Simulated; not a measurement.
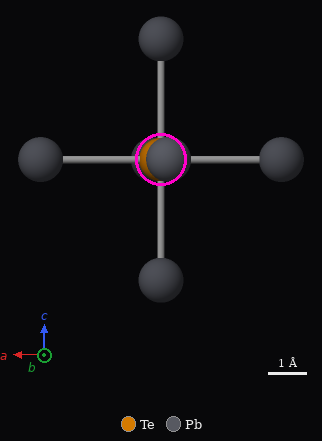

Perfect TePb. A ball-and-stick model of the atoms within 3.8 Å of one point, seen from a free direction.

Theory: DFT, PBEsol, PAW, plane waves. Set-up: plane-wave cutoff 420 eV; k-point mesh 1 × 1 × 1; mesh shifted by (0.25, 0.25, 0.25); collinear spin. Fermi-Dirac smearing of 0.01 eV. The axes drawn are those of the host's conventional cell.

A tellurium atom is replaced by lead at the ringed place, in charge state 0. The supercell has 64 sites, and the atoms are relaxed at the host's cell.

How do the neighbours respond?

Answer. In the host the Te atom has 6 Pb at 3.22 Å; the Pb atom ends with 6 Pb at 3.21 to 3.27 Å, 1 Te at 3.85 Å. Of the host's atoms, a lead atom moves furthest from its site, by 0.42 Å. The Pb atom itself moves about 0.58 Å from where it was put, the exact value depending on how a shift of the host is counted. The cell ends without a net magnetic moment.

The relaxed defect, seen from the same direction:

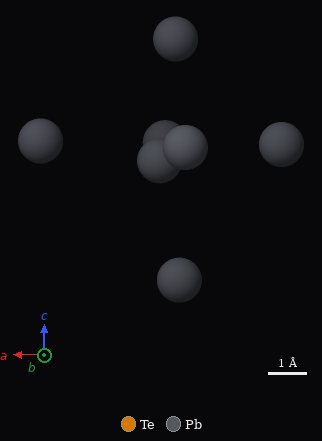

Timing: the PBEsol relaxation behind this (64 atoms in its input) took 19 s of wall time on one NVIDIA GB200 GPU, with 8 threads of Arm Neoverse V2. The machine was shared, so the time is rough. The program was a development build.
